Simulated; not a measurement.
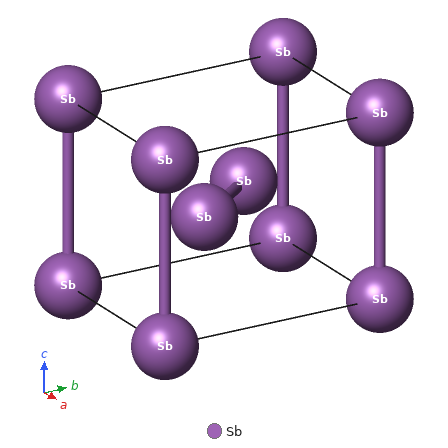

System: Sb, space group P6/mmm (No. 191). The picture shows the conventional cell.

The given structure:
```xyz
3
Lattice="5.4652 0.0000 0.0000 -2.7326 4.7330 0.0000 0.0000 0.0000 3.2586" Properties=species:S:1:pos:R:3 pbc="T T T"
Sb   -2.7326    4.7330    0.0000
Sb    0.0000    3.1553    1.6293
Sb    2.7326    1.5777    1.6293
```

One of the inputs:
```
crystal:
  lattice:
    - [5.3913153526, 0.0, 0.0]
    - [-2.6956576763, 4.6690160552, 0.0]
    - [0.0, 0.0, 3.2145572076]
  atoms:
    - { symbol: Sb, position: [0.0, 1.0, 0.0] }
    - { symbol: Sb, position: [0.3333333333, 0.6666666667, 0.5] }
    - { symbol: Sb, position: [0.6666666667, 0.3333333333, 0.5] }
hamiltonian:
  xc: revpbe
  pseudopotentials:
    kind: paw
    paw:
      Sb: "pseudopotentials/Sb.paw"
basis:
  ecutwfc: 420
  fft_grid_basis: typed
kpoints:
  mp_grid: { grid: [8, 8, 11], shift: [0, 0, 0] }
magnetization:
  spin_polarized: false
scf:
  occupations: { method: fermi_dirac, width: 0.1 }
  lower_state_search: "off"
output:
  stress: true
```

Computed with an electronic-structure code: plane-wave DFT, scalar-relativistic PAW made under PBE with cores redone for the functional, no dispersion; the given relaxed cell is scaled uniformly, energy at zero smearing counts from the unscaled cell, pressure at the given Fermi-Dirac smearing is positive in compression. Level: revPBE, no spin polarisation.

wave cutoff 420 eV; smearing width 0.1 eV; k mesh 8×8×11.

V(given) is 28.10 Å³/atom.

What does the calculation give for the energy change per atom and pressure against V/V(given)? The V/V(given) takes the values 0.88, 0.92, 0.96, 1.00, 1.04, 1.08, 1.12.

A third-order Birch–Murnaghan fit gives V0 = 27.94 Å³/atom, B0 = 56.4 GPa and B′ = 4.7. The energy change per atom is 82.21 meV at V/V(given) 0.88 and 62.37 meV at 1.12; the lowest computed point is at V/V(given) 1.00 (0.00 meV), in a single well. The pressure falls from 9.26 GPa at V/V(given) 0.88 to −4.96 GPa at 1.12, and changes sign near 1.00.

```tsv
V/V(given)	energy change per atom (meV)	pressure (GPa)
0.88	82.21	9.26
0.92	31.91	5.35
0.96	6.20	2.26
1.00	0.00	-0.20
1.04	9.31	-2.16
1.08	30.95	-3.72
1.12	62.37	-4.96
```

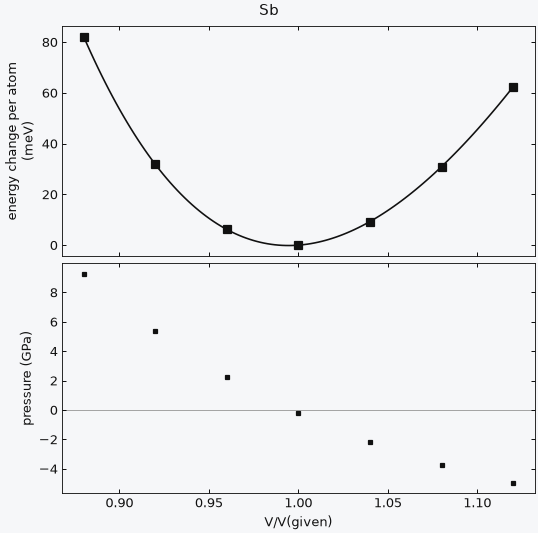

Cost: 7 timed runs behind this (revPBE equation of state; inputs of 3 atoms) took 2.9 to 5.1 s of wall time each (median 3.2 s), on 2 threads of Arm Neoverse V1. The hosts were shared with other jobs. The program was a development build.
